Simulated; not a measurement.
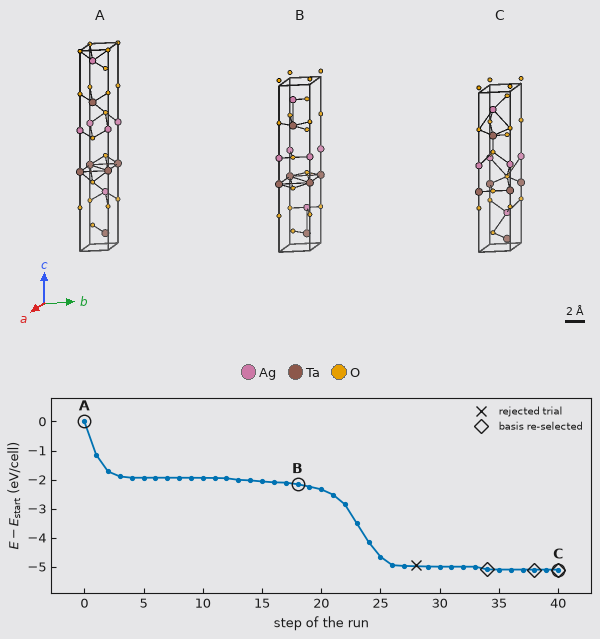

Frames of a relaxation of a crystal of TaAgO3 (built on the BiSbTe3-160 type type), marked on the history of the run. Style: ball-and-stick. Shown: the conventional cell (3 times the calculation's cell), slightly off an axis. Lengths and directions refer to the drawn axes.

All numbers below come from DFT, PBEsol, plane waves, PAW.

Input file:
```yaml
crystal:
  lattice:
    - [1.54663386, 0.89294947, 7.54502759]
    - [-1.54663386, 0.89294947, 7.54502759]
    - [0.0, -1.78589895, 7.54502759]
  atoms:
    - { symbol: Ag, position: [0.60325386, 0.60325386, 0.60325386] }
    - { symbol: Ta, position: [0.39636486, 0.39636486, 0.39636486] }
    - { symbol: O, position: [0.99815241, 0.99815241, 0.99815241] }
    - { symbol: O, position: [0.78426043, 0.78426043, 0.78426043] }
    - { symbol: O, position: [0.21796744, 0.21796744, 0.21796744] }
kpoints:
  mp_grid: { grid: [8, 8, 8] }
hamiltonian:
  xc: pbesol
scf:
  occupations: { method: fermi_dirac, width: 0.03 }
relax:
  f_tol: 0.01
  cell: {}
  max_steps: 120
```

Run as
```bash
dft run input.yaml --threads 2 --pin off --max-ram 2211MiB --backend cpu --events-out ev --progress --plain --runs-dir out
```

**Describe the path.**

After 36 accepted moves (40 points after the start) the energy has fallen by 5.099 eV per cell of the calculation. Largest force component: 3.9 eV/Å at the start, 0.0017 eV/Å at the end. Pressure: −9.16 GPa at the start and 0.01 GPa at the end. The line search rejected the trial step at point 28 of the run, counted from 0. At 3 points the geometry stayed and the basis and grid were re-selected for the new cell (energy shift of 92.1 meV per cell of the calculation at most each time). The largest move relative to the cell is that of Ag1, 1.08 Å along −c. By element the largest moves are Ag 1.08 Å, O 1.05 Å, Ta 0.31 Å. The drawn cell changes as follows: a = b 3.093 → 3.439 Å (+11.2 %), c 22.635 → 17.983 Å (−20.6 %); the volume changes by −1.8 %. Some distances before and after: Ta2–O5 4.038 → 1.847 Å, Ag1–Ta2 4.683 → 2.956 Å, Ag1–O3 2.265 → 3.425 Å, Ag1–O4 3.883 → 2.764 Å. New near contacts form: Ta2–O5 (4.04 → 1.85 Å). Near contacts open: Ag1–O3 (2.27 → 3.43 Å). Among the angles between lasting bonds that change: Ta2–O3–Ta2 84.0° → 118.5°, O3–Ta2–O3 84.0° → 118.5°, O3–Ta2–O4 92.5° → 67.5°. The space group stays R3m (No. 160). Energy changes below include the shifts from bases selected anew. From step 0 to 18: Ag1 moves most (0.72 Å), volume +0.3 %, energy −2.159 eV per cell of the calculation. From step 18 to 40: O5 moves most (1.05 Å), volume −2.1 %, energy −2.940 eV per cell of the calculation.

Limits of the set-up: without a dispersion correction the spacing of layers or molecules that only dispersion holds together is unreliable.

Cost: a run of the PBEsol relaxation behind this (5 atoms in its input) took 1.7 min of wall time on 2 threads of Intel Xeon 6975P-C (Granite Rapids), with a peak memory of 0.44 GiB. The host was shared with other jobs. The program was a development build.
